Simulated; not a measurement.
**What a change does: single-point calculation on CoO**

System: CoO (P6₃/mmc, 4 atoms in the cell).
Method of the first run: DFT r2SCAN, scalar-relativistic, plane waves, PAW, no spin polarisation.

The structure was built on a prototype by a generator; it need not be a known phase. Text and figures count atoms from 1; the logs count them from 0 in places.

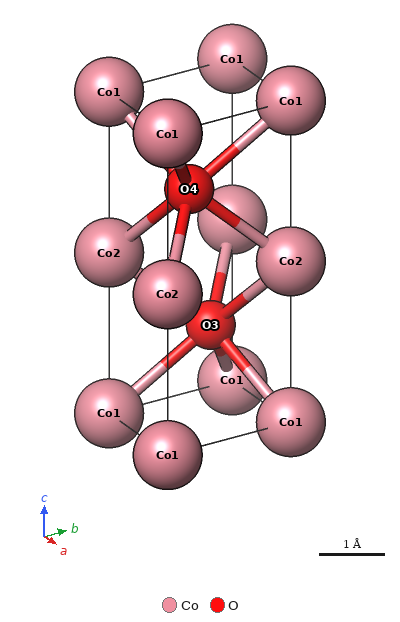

Fig. 1: The structure as given in the input (ball-and-stick view of the cell of the calculation, seen slightly off an axis; atoms are numbered from 1 in the order of the input). An atom can appear more than once, as a periodic image.

## The input, the first run
```yaml
crystal:
  lattice:
    - [2.8917294399, 0.0, 0.0]
    - [-1.4458647199, 2.5043111559, 0.0]
    - [0.0, 0.0, 5.1596397602]
  atoms:
    - { symbol: Co, position: [0.0, 0.0, 0.0] }
    - { symbol: Co, position: [0.0, 0.0, 0.5] }
    - { symbol: O, position: [0.3333333333, 0.6666666667, 0.25] }
    - { symbol: O, position: [0.6666666667, 0.3333333333, 0.75] }
basis:
  ecutwfc: 500
kpoints:
  mp_grid: { grid: [18, 18, 8] }
hamiltonian:
  xc: r2scan
scf:
  occupations: { method: gaussian, width: 0.1 }
  lower_state_search: "off"
output:
  forces: true
  stress: true
  eigenvalues: true
```

Launched with:
```bash
dft run input.yaml --threads 1 --pin off --max-ram 2560MiB --backend cpu --events-out ev --progress --plain --runs-dir out
```

Hardware: 1 thread of Intel Xeon @ 2.50GHz (Skylake/Cascade Lake), 192 GiB of memory available, shared host.

## Output, shortened to warnings, some set-up lines, iterations and results (the first run)
```
Basis set: ecut = 500 eV, 931 PW (Γ), exchange–correlation on 96×96×160 points (64 copies of the dense FFT grid, shifted against one another)
Symmetry: 24 space group operations
k-points: 185 of 2592
Initial density: superposition of atomic densities (neutral atoms: chi_scale 0, normalization atom), corrected by the library's trained network
[...]
SCF iter   1: F=-11396.897021 eV  HF=-11396.655175 eV  |F-HF|=2.42e-1  |Δ(HF+E_count)|=         —  Δρ=3.08e-2  dr2=7.88e-2  dr2_τ=2.77e-1  ethr=1.77e-3  ⟨swp⟩=5.2  Hψ=18409  …
SCF iter   2: F=-11396.909313 eV  HF=-11396.901226 eV  |F-HF|=8.09e-3  |Δ(HF+E_count)|=   2.46e-1  Δρ=1.95e-2  dr2=4.23e-2  dr2_τ=3.78e-3  ethr=1.71e-4  ⟨swp⟩=2.0  Hψ=11072  …
SCF iter   3: F=-11396.884059 eV  HF=-11396.927527 eV  |F-HF|=4.35e-2  |Δ(HF+E_count)|=   2.63e-2  Δρ=1.35e-2  dr2=4.58e-2  dr2_τ=6.20e-3  ethr=9.20e-5  ⟨swp⟩=2.0  Hψ=9603  …
SCF iter   4: F=-11396.919217 eV  HF=-11396.919643 eV  |F-HF|=4.26e-4  |Δ(HF+E_count)|=   7.88e-3  Δρ=3.12e-3  dr2=1.27e-3  dr2_τ=2.27e-4  ethr=9.20e-5  ⟨swp⟩=2.6  Hψ=9587  …
SCF iter   5: F=-11396.919608 eV  HF=-11396.919803 eV  |F-HF|=1.95e-4  |Δ(HF+E_count)|=   1.60e-4  Δρ=1.17e-3  dr2=3.95e-4  dr2_τ=5.29e-5  ethr=2.77e-6  ⟨swp⟩=2.0  Hψ=9462  …
SCF iter   6: F=-11396.919604 eV  HF=-11396.919799 eV  |F-HF|=1.95e-4  |Δ(HF+E_count)|=   3.96e-6  Δρ=9.02e-4  dr2=2.88e-4  dr2_τ=1.12e-5  ethr=8.58e-7  ⟨swp⟩=2.4  Hψ=8428  …
SCF iter   7: F=-11396.919764 eV  HF=-11396.919766 eV  |F-HF|=2.22e-6  |Δ(HF+E_count)|=   3.24e-5  Δρ=1.92e-4  dr2=8.88e-6  dr2_τ=1.42e-7  ethr=6.27e-7  ⟨swp⟩=2.3  Hψ=7678  …
SCF iter   8: F=-11396.919768 eV  HF=-11396.919770 eV  |F-HF|=1.80e-6  |Δ(HF+E_count)|=   3.75e-6  Δρ=1.14e-4  dr2=3.17e-6  dr2_τ=9.24e-8  ethr=1.93e-8  ⟨swp⟩=1.8  Hψ=6503  …
SCF iter   9: F=-11396.919769 eV  HF=-11396.919770 eV  |F-HF|=3.25e-7  |Δ(HF+E_count)|=   4.63e-7  Δρ=3.74e-5  dr2=4.69e-7  dr2_τ=3.82e-8  ethr=6.89e-9  ⟨swp⟩=2.1  Hψ=7843  …
SCF iter  10: F=-11396.919770 eV  HF=-11396.919770 eV  |F-HF|=6.71e-10  |Δ(HF+E_count)|=   7.84e-8  Δρ=3.24e-6  dr2=1.66e-9  dr2_τ=6.24e-10  ethr=2.17e-10  ⟨swp⟩=3.8  …
SCF 1 converged in 10 iterations: F = -11396.919770 eV  dr2 = 1.66e-9
SCF converged after 10 iterations
Free energy (F): -11396.919770 eV
Harris-Foulkes:  -11396.919770 eV  (|F-HF|=6.71e-10)
Internal energy: -11396.896132 eV  (E = F + TS)
E sigma→0 (E₀):  -11396.907951 eV
Entropy (-TS):   -0.023638 eV (-5.909 meV/atom)
Fermi energy:    14.455905 eV
--- Per-component energies (eV) ---
  E_band       = -630.804404
  E_kinetic    = 1243.495087
  E_local      = -6866.655033  (includes V_loc(G=0)·N_el)
  E_nonlocal   = 1034.318505
  E_hartree    = 2839.382073
  E_xc         = -454.319378
  E_vxc        = -658.144928  (∫ρ·V_xc dr)
  E_paw        = -3377.354366  (= ΣΔE_a)
  E_vpaw       = -1103.688000  (= ΣTr[D̂ρ^β])
  E_aug_tail   = 0.001907  (compensation charges beyond the density's cutoff)
  E_vtau       = 41.105869  (kinetic-family band-sum trace: ∫τ·v_τ [+ j·A + Jᵃ·Aᵃ] dr)
  E_ewald      = -5815.110633
  E_core_change = -0.654294  (= ΣΔE_core)
  E_smearing   = -0.023638  (= −TS)
  E_closure    = -0.000000  (closes the sum)
  Σ components = -11396.919770   (vs F -11396.919770, Δ=0.00e0)
--- Forces (eV/Å), atoms counted from 1 ---
  atom   1  Co     0.00000000     0.00000000     0.00000000
  atom   2  Co     0.00000000     0.00000000     0.00000000
  atom   3  O      0.00000000    -0.00000000    -0.00000000
  atom   4  O      0.00000000     0.00000000     0.00000000
  max |Σ_I F_I| component: 7.36e-29 eV/Å
--- Stress (GPa, compression-positive) ---
      -19.920522      -0.000000       0.000000
       -0.000000     -19.920522       0.000000
        0.000000       0.000000     -24.305796
  P = ⅓ Tr σ = -21.3823 GPa (-213.823 kbar)
```

For the second run the input was changed thus:
```diff
-    - [2.8917294399, 0.0, 0.0]
-    - [-1.4458647199, 2.5043111559, 0.0]
-    - [0.0, 0.0, 5.1596397602]
+    - [2.8124637417, 0.0, 0.0]
+    - [-1.4062318708, 2.4356650476, 0.0]
+    - [0.0, 0.0, 5.0182079781]
```

Predict how the results change.

With the same functional and potentials, the second run lies 66.4 meV per atom lower. The pressure goes from −21.38 to −5.81 GPa. The volume per atom goes from 9.34 to 8.59 Å³. The cell is scaled evenly with the atoms at fixed fractional positions, so −ΔP/Δ ln V estimates the bulk modulus midway between the two volumes: about 190 GPa. The number of SCF iterations is the same. The plane waves at Γ go from 931 to 859.

## Output, shortened to warnings, some set-up lines, iterations and results (the second run)
```
Basis set: ecut = 500 eV, 859 PW (Γ), exchange–correlation on 96×96×160 points (64 copies of the dense FFT grid, shifted against one another)
Symmetry: 24 space group operations
k-points: 185 of 2592
Initial density: superposition of atomic densities (neutral atoms: chi_scale 0, normalization atom), corrected by the library's trained network
[...]
SCF iter   1: F=-11397.162092 eV  HF=-11396.893460 eV  |F-HF|=2.69e-1  |Δ(HF+E_count)|=         —  Δρ=3.02e-2  dr2=7.20e-2  dr2_τ=2.87e-1  ethr=1.77e-3  ⟨swp⟩=5.4  Hψ=18621  …
SCF iter   2: F=-11397.175418 eV  HF=-11397.169579 eV  |F-HF|=5.84e-3  |Δ(HF+E_count)|=   2.76e-1  Δρ=1.94e-2  dr2=4.06e-2  dr2_τ=3.65e-3  ethr=1.56e-4  ⟨swp⟩=2.0  Hψ=11081  …
SCF iter   3: F=-11397.152036 eV  HF=-11397.193041 eV  |F-HF|=4.10e-2  |Δ(HF+E_count)|=   2.35e-2  Δρ=1.39e-2  dr2=4.30e-2  dr2_τ=6.37e-3  ethr=8.84e-5  ⟨swp⟩=2.0  Hψ=9582  …
SCF iter   4: F=-11397.184768 eV  HF=-11397.185251 eV  |F-HF|=4.84e-4  |Δ(HF+E_count)|=   7.79e-3  Δρ=3.36e-3  dr2=1.37e-3  dr2_τ=2.38e-4  ethr=8.84e-5  ⟨swp⟩=2.6  Hψ=9459  …
SCF iter   5: F=-11397.185283 eV  HF=-11397.185367 eV  |F-HF|=8.45e-5  |Δ(HF+E_count)|=   1.16e-4  Δρ=1.06e-3  dr2=2.70e-4  dr2_τ=3.91e-5  ethr=2.97e-6  ⟨swp⟩=2.1  Hψ=9568  …
SCF iter   6: F=-11397.185231 eV  HF=-11397.185399 eV  |F-HF|=1.68e-4  |Δ(HF+E_count)|=   3.14e-5  Δρ=9.10e-4  dr2=2.54e-4  dr2_τ=1.11e-5  ethr=5.87e-7  ⟨swp⟩=2.1  Hψ=7524  …
SCF iter   7: F=-11397.185370 eV  HF=-11397.185371 eV  |F-HF|=7.40e-7  |Δ(HF+E_count)|=   2.78e-5  Δρ=1.89e-4  dr2=6.87e-6  dr2_τ=1.01e-7  ethr=5.53e-7  ⟨swp⟩=2.2  Hψ=7787  …
SCF iter   8: F=-11397.185370 eV  HF=-11397.185372 eV  |F-HF|=1.59e-6  |Δ(HF+E_count)|=   6.30e-7  Δρ=1.13e-4  dr2=2.93e-6  dr2_τ=9.78e-8  ethr=1.49e-8  ⟨swp⟩=2.1  Hψ=7703  …
SCF iter   9: F=-11397.185371 eV  HF=-11397.185371 eV  |F-HF|=2.27e-7  |Δ(HF+E_count)|=   4.42e-7  Δρ=3.35e-5  dr2=3.31e-7  dr2_τ=2.68e-8  ethr=6.36e-9  ⟨swp⟩=2.1  Hψ=7469  …
SCF iter  10: F=-11397.185371 eV  HF=-11397.185371 eV  |F-HF|=5.46e-11  |Δ(HF+E_count)|=   6.24e-8  Δρ=2.86e-6  dr2=1.57e-9  dr2_τ=5.63e-10  ethr=2.17e-10  ⟨swp⟩=5.7  …
SCF 1 converged in 10 iterations: F = -11397.185371 eV  dr2 = 1.57e-9
SCF converged after 10 iterations
Free energy (F): -11397.185371 eV
Harris-Foulkes:  -11397.185371 eV  (|F-HF|=5.46e-11)
Internal energy: -11397.165638 eV  (E = F + TS)
E sigma→0 (E₀):  -11397.175504 eV
Entropy (-TS):   -0.019733 eV (-4.933 meV/atom)
Fermi energy:    16.295282 eV
--- Per-component energies (eV) ---
  E_band       = -561.472091
  E_kinetic    = 1250.990648
  E_local      = -6615.679270  (includes V_loc(G=0)·N_el)
  E_nonlocal   = 1035.717288
  E_hartree    = 2747.167945
  E_xc         = -456.606775
  E_vxc        = -661.262894  (∫ρ·V_xc dr)
  E_paw        = -3379.101020  (= ΣΔE_a)
  E_vpaw       = -1106.657315  (= ΣTr[D̂ρ^β])
  E_aug_tail   = 0.001940  (compensation charges beyond the density's cutoff)
  E_vtau       = 41.084612  (kinetic-family band-sum trace: ∫τ·v_τ [+ j·A + Jᵃ·Aᵃ] dr)
  E_ewald      = -5979.002099
  E_core_change = -0.654294  (= ΣΔE_core)
  E_smearing   = -0.019733  (= −TS)
  E_closure    = -0.000000  (closes the sum)
  Σ components = -11397.185371   (vs F -11397.185371, Δ=0.00e0)
--- Forces (eV/Å), atoms counted from 1 ---
  atom   1  Co     0.00000000    -0.00000000     0.00000000
  atom   2  Co    -0.00000000     0.00000000     0.00000000
  atom   3  O     -0.00000000    -0.00000000     0.00000000
  atom   4  O      0.00000000     0.00000000    -0.00000000
  max |Σ_I F_I| component: 3.70e-17 eV/Å
--- Stress (GPa, compression-positive) ---
       -5.688249       0.000000       0.000000
        0.000000      -5.688249       0.000000
        0.000000       0.000000      -6.041574
  P = ⅓ Tr σ = -5.8060 GPa (-58.060 kbar)
```

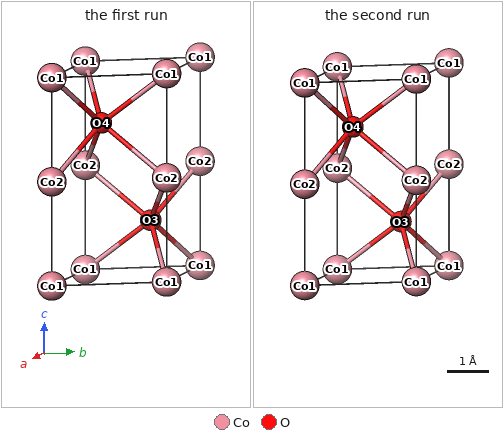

Fig. 2: The two input geometries at one scale (ball-and-stick view of the cell of the calculation, seen slightly off an axis). No atom moves by more than 0.005 Å relative to the cell. Cell: a = b 2.892 → 2.812 Å (−2.7 %), c 5.160 → 5.018 Å (−2.7 %). Volume −8.0 %. Among the contacts that change: Co1–O3 2.110 → 2.052 Å.

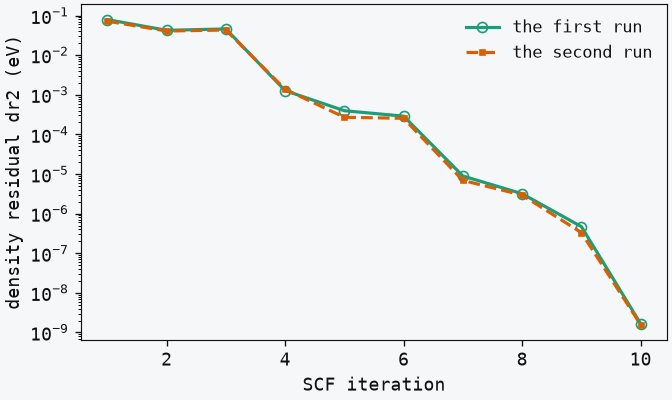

Fig. 3: Convergence of the two runs: density residual dr2 against the SCF iteration. The first run takes 10 iterations in all, and the second run takes 10.

## The two runs side by side

```csv
quantity,the first run,the second run
outcome,converged,converged
free energy per atom (eV),−2849.2299,−2849.2963
"energy per atom, smearing taken to zero (eV)",−2849.2270,−2849.2939
gap on the mesh (eV),0.00,0.00
pressure (GPa),−21.38,−5.81
volume per atom (Å³),9.34,8.59
largest force (eV/Å),0.000,0.000
SCF iterations,10,10
irreducible k-points,185,185
plane waves at Γ,931,859
wall time (shared host),25 s,28 s
```

For both runs: The run has no spin polarisation, so a magnetic state may lie lower. For the first run: The cell is under a tension of 21 GPa at this level, so it is not at its volume of zero pressure. For the second run: The cell is under a tension of 5.8 GPa at this level, so it is not at its volume of zero pressure.
